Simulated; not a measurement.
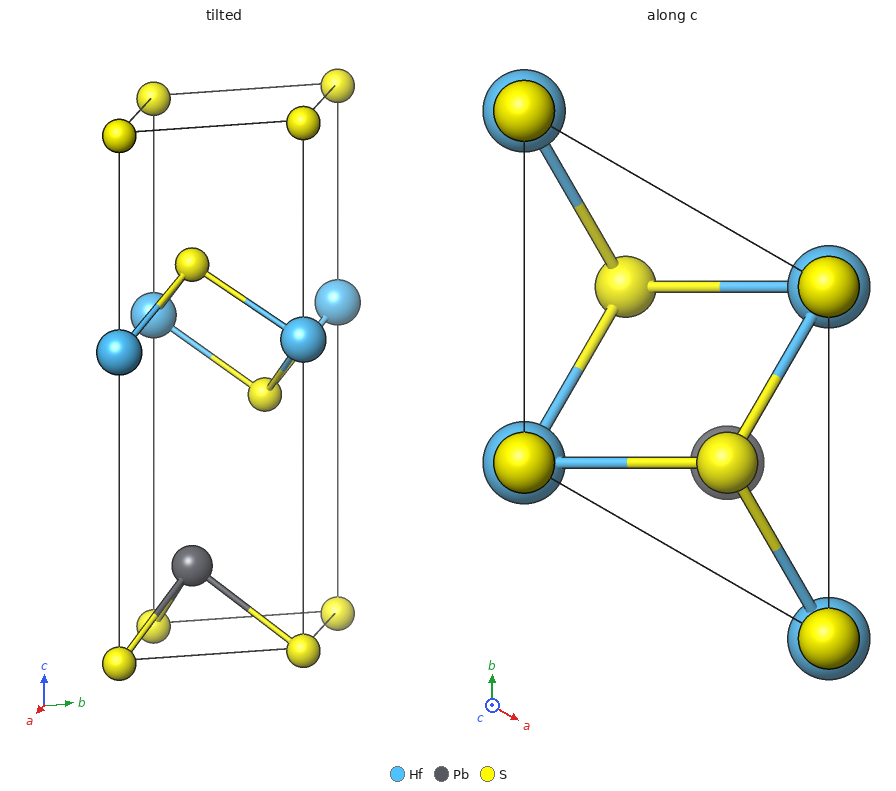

We look at a ball-and-stick model of the crystal slightly off an axis and along the c axis. The wireframe shows the conventional unit cell. Cell: a = 3.70 Å, b = 3.70 Å, c = 10.17 Å, α = 90.00°, β = 90.00°, γ = 120.00°.

Origin of the cell: a structure type filled with these elements by a generator (whether the compound takes this form wasn't checked). Earlier steps of the study, as a rule a relaxation of our own, may have changed the cell and positions, so they can lie some per cent off the listed ones. It went into a calculation with the program.

Q: In words:

A: Its composition is HfPbS3. It belongs to space group P3m1 (No. 156) and has a primitive hexagonal lattice. Atoms per cell: 5 (1 Hf, 1 Pb, 3 S). The Hf atoms are each bonded to six S in an octahedral arrangement at about 2.5 Å. Each Pb has three S in a trigonal pyramidal arrangement at about 2.7 Å. S takes three kinds of site: 1a with three Pb in a trigonal pyramidal arrangement at about 2.7 Å; 1b with three Hf in a trigonal pyramidal arrangement at about 2.6 Å; 1c with three Hf in a trigonal pyramidal arrangement at about 2.5 Å. Some metal-metal contacts may not be counted. The contacts within bonding distance build HfS2 and PbS layers parallel to (001).

Theory: DFT PBE+D3(BJ), scalar-relativistic, plane waves, PAW. Numerical settings: plane waves up to 420 eV, Brillouin-zone sampling on a 12×12×4 mesh, Gaussian smearing of 0.01 eV, no spin polarisation.

Q: Is it conducting or gapped at this level?

A: A semiconductor at this level, with a gap of 0.11 eV, indirect.

Q: What does a Bader analysis give?

A: Hf +2.14 e; Pb +0.79 e; S -1.14 to -0.74 e.

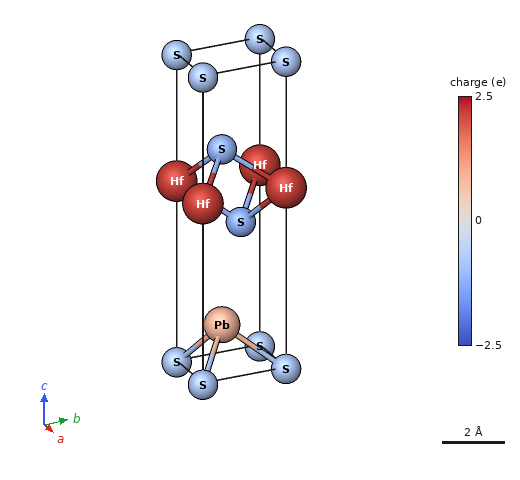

The atoms coloured by those charges. The run's cell of 5 atoms is drawn.

Q: Is this the optimised geometry for these settings?

A: Yes. All forces vanish to within 0.01 eV/Å. The pressure is 0.0 GPa, close to zero.

The PBE+D3(BJ) single point behind this (5 atoms in its input) took 4.7 min of wall time on one thread of Intel Xeon at 2.5 GHz (Skylake/Cascade Lake), with a peak memory of 0.7 GiB. Launch command: `dft run input.yaml --threads 1 --pin off --max-ram 2560MiB --backend cpu --events-out ev --progress --plain --runs-dir out`. The host was shared, and the program was a development build.
